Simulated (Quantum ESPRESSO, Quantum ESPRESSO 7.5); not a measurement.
**2H-MoS2, 2 layers, AA' stacking against a metal electrode: a series in the charge of the slab**

Wanted: a table for 2H-MoS2, 2 layers, AA' stacking against a metal electrode against the charge of the slab, and what can be fitted to it.

Method: plane-wave DFT, PBE, GBRV ultrasoft pseudopotentials (geometry by pw.x at PBE-D3(BJ), GBRV ultrasoft), in Quantum ESPRESSO 7.5.

### Step 1. Starting point

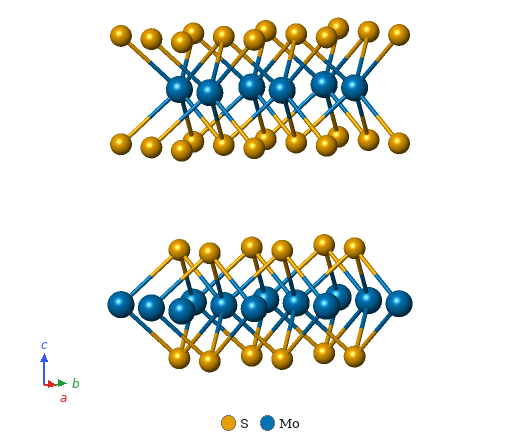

The cell as given, from the side, with the c axis up (sulfur orange, molybdenum blue). 2×3×1 cells are drawn. Bonds to atoms that aren't drawn are left out. Some periodic images of atoms are drawn too.

The cell holds 6 atoms: 4 S and 2 Mo. Its edges and angles: a = 3.180 Å, b = 3.180 Å, c = 25.725 Å, α = 90.0°, β = 90.0°, γ = 120.0°. It derives from MoS2. Vacuum lies along c.

Set-up: The slab is relaxed neutral under PBE-D3(BJ), then held. ESM with bc3: vacuum below and a metal electrode about 6 Å above the top atoms. Fermi-Dirac smearing of 0.004 Ry and a dense mesh. Charges are set per cell from the starting area.

Members 2, 3, 4.5, 6, 7 and 8 took the same steps and show in the table alone.

### Step 2. Relaxing cell and ions of the reference

What the set-up leaves free in this member is relaxed.

ref.relax.in reads:

```
&control
  prefix = 'ref.relax'
  outdir = './out'
  pseudo_dir = './pseudo'
  nstep = 80
  forc_conv_thr = 0.0004
  calculation = 'vc-relax'
  etot_conv_thr = 1e-06
/
&system
  ibrav = 0
  nat = 6
  ntyp = 2
  ecutwfc = 50
  ecutrho = 250
  vdw_corr = 'grimme-d3'
  dftd3_version = 4
  occupations = 'smearing'
  smearing = 'fd'
  degauss = 0.004
/
&electrons
  conv_thr = 1e-09
  mixing_beta = 0.4
  electron_maxstep = 120
  mixing_mode = 'plain'
/
&ions
/
&cell
  cell_dofree = '2Dxy'
  press_conv_thr = 0.3
/
ATOMIC_SPECIES
  S   32.0600  s_pbe_v1.4.uspp.F.UPF
  Mo  95.9500  mo_pbe_v1.uspp.F.UPF
CELL_PARAMETERS angstrom
  3.18000000000000 0.00000000000000 0.00000000000000
  -1.59000000000000 2.75396078403451 0.00000000000000
  0.00000000000000 0.00000000000000 25.72519547599916
ATOMIC_POSITIONS crystal
  S   0.333333333300 0.666666666700 0.310979172441
  Mo  0.000000000000 0.000000000000 0.374391668976
  S   0.333333333300 0.666666666700 0.437804165512
  S   0.000000000000 0.000000000000 0.562195834488
  Mo  0.333333333300 0.666666666700 0.625608331024
  S   0.000000000000 0.000000000000 0.689020827559
K_POINTS automatic
  12 12 1 0 0 0
```

Launch:

```bash
> OMP_NUM_THREADS=1 mpirun -n 4 pw.x -nk 4 -in ref.relax.in > ref.relax.out
```

Output:

```text
Program PWSCF v.7.5 starts
[citation notice left out]

     Parallel version (MPI & OpenMP), running on       4 processor cores
     Number of MPI processes:                 4
     Threads/MPI process:                     1

     MPI processes distributed on     1 nodes
[...]
Current dimensions of program PWSCF are:
     Max number of different atomic species (ntypx) = 10
     Max number of k-points (npk) =  40000
     Max angular momentum in pseudopotentials (lmaxx) =  4
     Message from routine setup:
     using ibrav=0 with symmetry is DISCOURAGED, use correct ibrav instead

     K-points division:     npool     =       4
     Subspace diagonalization in iterative solution of the eigenvalue problem:
     a serial algorithm will be used

     G-vector sticks info
     --------------------
     sticks:   dense  smooth     PW     G-vecs:    dense   smooth      PW
     Sum         625     499    151               101189    72765   12127

     Using Slab Decomposition

     bravais-lattice index     =            0
     lattice parameter (alat)  =       6.0093  a.u.
     unit-cell volume          =    1520.3380 (a.u.)^3
     number of atoms/cell      =            6
     number of atomic types    =            2
     number of electrons       =        52.00
     number of Kohn-Sham states=           31
     kinetic-energy cutoff     =      50.0000  Ry
     charge density cutoff     =     250.0000  Ry
     scf convergence threshold =      1.0E-09
     mixing beta               =       0.4000
     number of iterations used =            8  plain     mixing
     energy convergence thresh.=      1.0E-06
     force convergence thresh. =      4.0E-04
     press convergence thresh. =      3.0E-01
     Exchange-correlation= SLA  PW   PBE  PBE
                           (   1   4   3   4   0   0   0)
     nstep                     =           80

     celldm(1)=   6.009329  celldm(2)=   0.000000  celldm(3)=   0.000000
     celldm(4)=   0.000000  celldm(5)=   0.000000  celldm(6)=   0.000000

     crystal axes: (cart. coord. in units of alat)
               a(1) = (   1.000000   0.000000   0.000000 )
               a(2) = (  -0.500000   0.866025   0.000000 )
               a(3) = (   0.000000   0.000000   8.089684 )

     reciprocal axes: (cart. coord. in units 2 pi/alat)
               b(1) = (  1.000000  0.577350 -0.000000 )
               b(2) = (  0.000000  1.154701  0.000000 )
               b(3) = (  0.000000 -0.000000  0.123614 )

     PseudoPot. # 1 for S  read from file:
     ./pseudo/s_pbe_v1.4.uspp.F.UPF
     Pseudo is Ultrasoft + core correction, Zval =  6.0
     Generated by new atomic code, or converted to UPF format
     Using radial grid of  907 points,  6 beta functions with:
                l(1) =   0
                l(2) =   0
                l(3) =   1
                l(4) =   1
                l(5) =   2
                l(6) =   2
     Q(r) pseudized with  8 coefficients,  rinner =    1.300   1.300   1.300
                                                       1.300   1.300

     PseudoPot. # 2 for Mo read from file:
     ./pseudo/mo_pbe_v1.uspp.F.UPF
     Pseudo is Ultrasoft + core correction, Zval = 14.0
     Generated by new atomic code, or converted to UPF format
     Using radial grid of  889 points,  6 beta functions with:
                l(1) =   0
                l(2) =   0
                l(3) =   1
                l(4) =   1
                l(5) =   2
                l(6) =   2
     Q(r) pseudized with  6 coefficients,  rinner =    1.000   1.000   1.000
                                                       1.000   1.000

     atomic species   valence    mass     pseudopotential
     S                 6.00    32.06000     S ( 1.00)
     Mo               14.00    95.95000     Mo( 1.00)

     12 Sym. Ops., with inversion, found ( 6 have fractional translation)

   Cartesian axes

     site n.     atom                  positions (alat units)
         1        S      tau(   1) = (  -0.0000000   0.5773503   2.5157233  )
         2        Mo     tau(   2) = (   0.0000000   0.0000000   3.0287103  )
         3        S      tau(   3) = (  -0.0000000   0.5773503   3.5416974  )
         4        S      tau(   4) = (   0.0000000   0.0000000   4.5479867  )
         5        Mo     tau(   5) = (  -0.0000000   0.5773503   5.0609738  )
         6        S      tau(   6) = (   0.0000000   0.0000000   5.5739608  )

     --------------------------------------------
     DFT-D3 Dispersion Correction (3-body terms):
     --------------------------------------------
       Reference C6 values for interpolation:

         atom   Coordination number   C6
         S          0.000           268.01
         S          0.995           261.99
         S          1.990           251.62
         Mo         0.000          1691.79
         Mo         1.942          1004.01
         Mo        11.056           674.22

       Values used:

         atom   Coordination number  R0_AB[au]  C6      C8
         S          3.607            3.128    251.62  12327.25
         Mo         9.922            3.547    674.22  77634.20
         S          3.661            3.128    251.62  12327.25
         S          3.661            3.128    251.62  12327.25
         Mo         9.922            3.547    674.22  77634.20
         S          3.607            3.128    251.62  12327.25

         Molecular C6 ( Ry / a.u.^6 ) =     13294.63

     number of k points=    19  Fermi-Dirac smearing, width (Ry)=  0.0040
                       cart. coord. in units 2pi/alat
        k(    1) = (   0.0000000   0.0000000   0.0000000), wk =   0.0138889
        k(    2) = (   0.0000000   0.0962250   0.0000000), wk =   0.0833333
        k(    3) = (   0.0000000   0.1924501   0.0000000), wk =   0.0833333
        k(    4) = (   0.0000000   0.2886751   0.0000000), wk =   0.0833333
        k(    5) = (   0.0000000   0.3849002   0.0000000), wk =   0.0833333
        k(    6) = (   0.0000000   0.4811252   0.0000000), wk =   0.0833333
        k(    7) = (   0.0000000  -0.5773503   0.0000000), wk =   0.0416667
        k(    8) = (   0.0833333   0.1443376   0.0000000), wk =   0.0833333
        k(    9) = (   0.0833333   0.2405626   0.0000000), wk =   0.1666667
        k(   10) = (   0.0833333   0.3367877   0.0000000), wk =   0.1666667
[...]
k(   19) = (   0.3333333   0.5773503   0.0000000), wk =   0.0277778

     Dense  grid:   101189 G-vectors     FFT dimensions: (  36,  36, 250)

     Smooth grid:    72765 G-vectors     FFT dimensions: (  27,  27, 225)

[...]
0.00000000   0.00000000  -0.00007823            0.00        0.00      -11.51

     Energy error            =      4.6E-03 Ry
     Gradient error          =      7.4E-03 Ry/Bohr
     Cell gradient error     =      1.1E+00 kbar

     number of scf cycles    =   3
     number of bfgs steps    =   2

     enthalpy           old  =    -375.6116071681 Ry
     enthalpy           new  =    -375.6162471926 Ry

     CASE: enthalpy          _new < enthalpy          _old

     new trust radius        =       0.0147344690 bohr
     new conv_thr            =       0.0000000002 Ry

     new unit-cell volume =   1487.94962 a.u.^3 (   220.49138 Ang^3 )
     density =      2.41100 g/cm^3

CELL_PARAMETERS (angstrom)
   3.145945209   0.000000000   0.000000000
  -1.572972605   2.724468470   0.000000000
   0.000000000   0.000000000  25.725195476

ATOMIC_POSITIONS (crystal)
S                0.3333333333        0.6666666667        0.3134071150
Mo              -0.0000000000       -0.0000000000        0.3744830432
S                0.3333333333        0.6666666667        0.4355531487
S               -0.0000000000       -0.0000000000        0.5644468513
Mo               0.3333333333        0.6666666667        0.6255169568
S               -0.0000000000        0.0000000000        0.6865928850

[...]
NEW-OLD atomic charge density approx. for the potential
     New effective cutoffs (rho, wfc):  255.28   51.08

     Check: negative core charge=   -0.000001

     negative rho (up, down):  2.777E-03 0.000E+00

     total cpu time spent up to now is      267.7 secs

     per-process dynamical memory:   118.8 Mb

[...]
!    total energy              =    -375.61642947 Ry
[...]
Total force =     0.003041     Total SCF correction =     0.000031
[...]
number of bfgs steps    =   3
[...]
new trust radius        =       0.0025880724 bohr
[...]
!    total energy              =    -375.61645388 Ry
[...]
Total force =     0.002889     Total SCF correction =     0.000025
[...]
number of bfgs steps    =   4
[...]
WARNING: bfgs curvature condition failed, Theta= 0.929
     new trust radius        =       0.0028468796 bohr
[...]
!    total energy              =    -375.61647763 Ry
[...]
Total force =     0.002837     Total SCF correction =     0.000023
[...]
number of bfgs steps    =   5
[...]
new trust radius        =       0.0042703194 bohr
[...]
!    total energy              =    -375.61727621 Ry
[...]
Total force =     0.003579     Total SCF correction =     0.000017
[...]
number of bfgs steps    =  14
[...]
new trust radius        =       0.0931206372 bohr
[...]
Self-consistent Calculation

     iteration #  1     ecut=    50.00 Ry     beta= 0.40
     Davidson diagonalization with overlap
     ethr =  1.00E-06,  avg # of iterations = 11.3

     negative rho (up, down):  2.923E-03 0.000E+00

     total cpu time spent up to now is     1240.6 secs

     total energy              =    -375.61667276 Ry
     estimated scf accuracy    <       0.00269259 Ry

[...]
iteration # 16     ecut=    50.00 Ry     beta= 0.40
[...]
negative rho (up, down):  2.923E-03 0.000E+00

[...]
End of self-consistent calculation

          k = 0.0000 0.0000 0.0000 (  9085 PWs)   bands (ev):

   -59.0031 -59.0031 -33.1490 -33.1490 -32.9248 -32.9248 -32.9248 -32.9248
   -12.3712 -12.2352 -11.0813 -10.8680  -4.0942  -3.5781  -0.7538  -0.7538
    -0.7473  -0.7473  -0.4658   0.3596   0.3596   0.3821   0.3821   0.5748
     1.6594   2.3259   4.6572   4.6572   4.6738   4.6738   4.8814

          k =-0.0000 0.0967 0.0000 (  9087 PWs)   bands (ev):

   -59.0004 -59.0004 -33.1437 -33.1437 -32.9518 -32.9518 -32.9309 -32.9309
   -12.2661 -12.1308 -11.0346 -10.8279  -3.9762  -3.4613  -0.9885  -0.9777
    -0.7622  -0.6459  -0.6366  -0.1836   0.1919   0.2168   0.5377   0.9293
     1.6389   2.1861   4.5344   4.5493   4.6426   4.6984   4.7386

          k =-0.0000 0.1934 0.0000 (  9084 PWs)   bands (ev):

   -58.9931 -58.9931 -33.1292 -33.1291 -33.0252 -33.0252 -32.9476 -32.9476
   -11.9667 -11.8342 -10.9017 -10.7144  -3.6750  -3.1756  -1.5379  -1.5008
    -1.2972  -0.8805  -0.3471  -0.3281  -0.2001  -0.1725   0.5891   0.9924
     1.4847   1.7271   4.1123   4.3307   4.4532   4.4690   4.5788

          k =-0.0000 0.2900 0.0000 (  9040 PWs)   bands (ev):

   -58.9830 -58.9830 -33.1241 -33.1241 -33.1092 -33.1092 -32.9704 -32.9704
   -11.5213 -11.3967 -10.7051 -10.5491  -3.4117  -3.0244  -2.0942  -1.9279
    -1.8336  -1.5659  -0.6436  -0.6092   0.0751   0.1064   0.3607   0.7023
     1.1001   1.1642   3.9019   4.2030   4.2757   4.3074   4.7284

          k =-0.0000 0.3867 0.0000 (  9076 PWs)   bands (ev):

   -58.9729 -58.9729 -33.2215 -33.2215 -33.0892 -33.0892 -32.9931 -32.9931
   -11.0167 -10.9089 -10.4854 -10.3710  -3.5502  -3.3441  -2.5465  -2.3261
    -2.1381  -1.8645  -1.0134  -0.9764   0.0745   0.3410   0.4877   0.5441
     0.8223   0.9472   4.0781   4.0791   4.1567   4.4146   5.1653

          k =-0.0000 0.4834 0.0000 (  9098 PWs)   bands (ev):

   -58.9655 -58.9655 -33.2919 -33.2919 -33.0745 -33.0745 -33.0096 -33.0096
   -10.5889 -10.5081 -10.3027 -10.2350  -3.8948  -3.7368  -2.9358  -2.7786
    -2.2981  -1.9892  -1.2534  -1.2148  -0.0824   0.1009   0.7668   0.8508
     0.9910   1.1141   4.1095   4.1503   4.4180   4.6242   5.4778

[...]
the Fermi energy is     2.9055 ev

!    total energy              =    -375.61758826 Ry
     estimated scf accuracy    <          7.3E-12 Ry
     smearing contrib. (-TS)   =      -0.00000005 Ry
     internal energy E=F+TS    =    -375.61758821 Ry

     The total energy is F=E-TS. E is the sum of the following terms:
     one-electron contribution =   -2908.22190503 Ry
     hartree contribution      =    1460.32572898 Ry
     xc contribution           =     -72.62241489 Ry
     ewald contribution        =    1145.05669476 Ry
     DFT-D3 Dispersion         =      -0.15569203 Ry

     convergence has been achieved in  16 iterations

     negative rho (up, down):  2.923E-03 0.000E+00

     Forces acting on atoms (cartesian axes, Ry/au):

     atom    1 type  1   force =    -0.00000000   -0.00000000   -0.00096847
     atom    2 type  2   force =    -0.00000000   -0.00000000    0.00049089
     atom    3 type  1   force =     0.00000000    0.00000000    0.00150434
     atom    4 type  1   force =     0.00000000    0.00000000   -0.00150434
     atom    5 type  2   force =     0.00000000   -0.00000000   -0.00049089
     atom    6 type  1   force =     0.00000000    0.00000000    0.00096847

     Total force =     0.002624     Total SCF correction =     0.000020

     Computing stress (Cartesian axis) and pressure

     negative rho (up, down):  2.923E-03 0.000E+00
          total   stress  (Ry/bohr**3)                   (kbar)     P=       -2.99
  -0.00003110   0.00000000   0.00000000           -4.57        0.00        0.00
   0.00000000  -0.00003110   0.00000000            0.00       -4.57        0.00
   0.00000000   0.00000000   0.00000126            0.00        0.00        0.19

     Energy error            =      3.1E-04 Ry
     Gradient error          =      1.5E-03 Ry/Bohr
     Cell gradient error     =      4.6E+00 kbar

     number of scf cycles    =  16
     number of bfgs steps    =  15

     enthalpy           old  =    -375.6172762145 Ry
     enthalpy           new  =    -375.6175882645 Ry

     CASE: enthalpy          _new < enthalpy          _old

     new trust radius        =       0.0812667187 bohr
     new conv_thr            =            3.8E-11 Ry
```

Wall time 30 min (4 MPI ranks of Arm Neoverse N1, shared host); peak memory 0.94 GiB.

Relaxation path:

```
step  energy less that of the first step (eV)  largest force (eV/Å)  volume (Å³)
   1                                   0.0000                1.2647       225.29
   2                                  -0.1341                0.7709       223.05
   3                                  -0.1972                0.1898       220.83
   4                                  -0.1997                0.0443       220.49
   5                                  -0.2000                0.0378       220.64
   6                                  -0.2004                0.0339       220.80
   7                                  -0.2008                0.0301       221.04
   8                                  -0.2012                0.0365       221.34
   9                                  -0.2017                0.0446       221.73
  10                                  -0.2021                0.0529       222.13
  11                                  -0.2028                0.0587       222.47
  12                                  -0.2036                0.0617       222.70
  13                                  -0.2051                0.0639       222.93
  14                                  -0.2076                0.0631       223.11
  15                                  -0.2112                0.0575       223.19
  16                                  -0.2155                0.0387       223.16
  17                                  -0.2173                0.0243       222.65
  18                                  -0.2184                0.0167       222.16
  19                                  -0.2188                0.0005       221.52
  20                                  -0.2188                0.0000       221.51
  21                                  -0.2183                0.0014       221.51
```

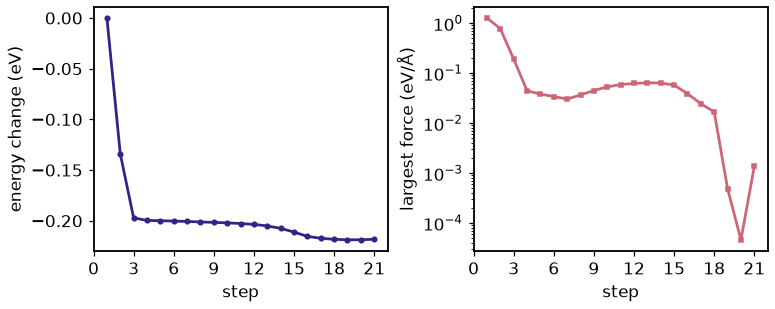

Energy and largest force along the relaxation.

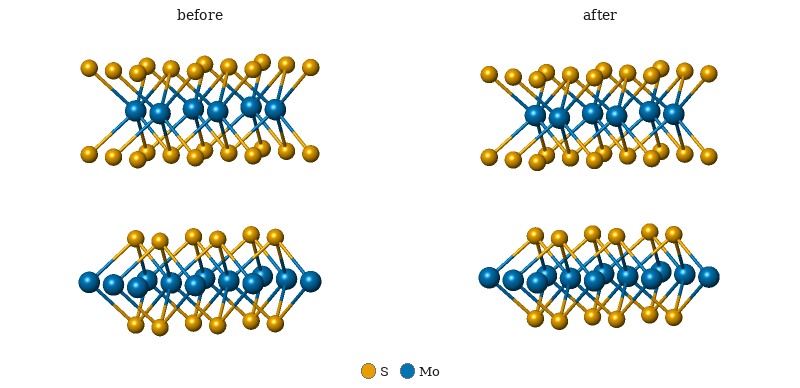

Before and after, at one scale. Bonds to atoms that aren't drawn are left out.

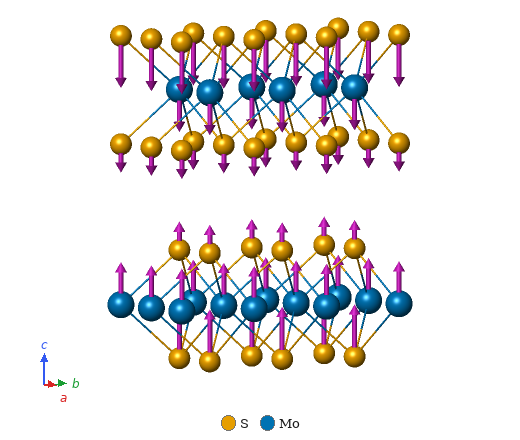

Displacements in the relaxation, exaggerated, measured against the changing cell; the longest in the cell stands for 0.24 Å. Bonds to atoms that aren't drawn are left out. 2×3×1 cells are drawn. Some periodic images of atoms are drawn too.

```
cell as run  before  after  change
      a (Å)   3.180  3.153  -0.8 %
      b (Å)   3.180  3.153  -0.8 %
```

The atoms that moved most (Å, along periodic axes as changes of fractional coordinates times the final cell, across vacuum about the mean position):

```
atom     dx     dy      dz  length
  S1  0.000  0.000   0.238   0.238
  S6  0.000  0.000  -0.238   0.238
 Mo2  0.000  0.000   0.173   0.173
 Mo5  0.000  0.000  -0.173   0.173
  S4  0.000  0.000  -0.107   0.107
  S3  0.000  0.000   0.107   0.107
```

Final coordinates:

```cif
data_structure
_symmetry_space_group_name_H-M 'P 1'
_symmetry_Int_Tables_number 1
_cell_length_a 3.1532
_cell_length_b 3.1532
_cell_length_c 25.7252
_cell_angle_alpha 90.000
_cell_angle_beta 90.000
_cell_angle_gamma 120.000
_cell_volume 221.51
loop_
_atom_site_label
_atom_site_type_symbol
_atom_site_fract_x
_atom_site_fract_y
_atom_site_fract_z
_atom_site_occupancy
S1 S 0.33333 0.66667 0.32023 1
Mo2 Mo 0.00000 0.00000 0.38112 1
S3 S 0.33333 0.66667 0.44196 1
S4 S 0.00000 0.00000 0.55804 1
Mo5 Mo 0.33333 0.66667 0.61888 1
S6 S 0.00000 0.00000 0.67977 1
```

 The last row is no step: it is a fresh SCF in the final cell with a new plane-wave basis, +1 meV from the row before.

Numbers from this step:

```
free energy  : -5110.5405 eV
Fermi energy : 2.967 eV
```

(Continued in part 2 of 3.)

[Logs are printed without paths, hosts, clocks, repeated set-up lines and the standing remarks that a program may print on its own settings, such as how far it seeks lower states.]

[Hosts, paths, dates, database ids (printed as entryN), source tags and the programs' standing remarks are cut or masked in the printed files.]

[Maps of the electrostatic potential energy from the unnamed code leave out the sawtooth potential of an applied field or a dipole correction, so their vacuum need not be flat; planar profiles and work functions include it.]
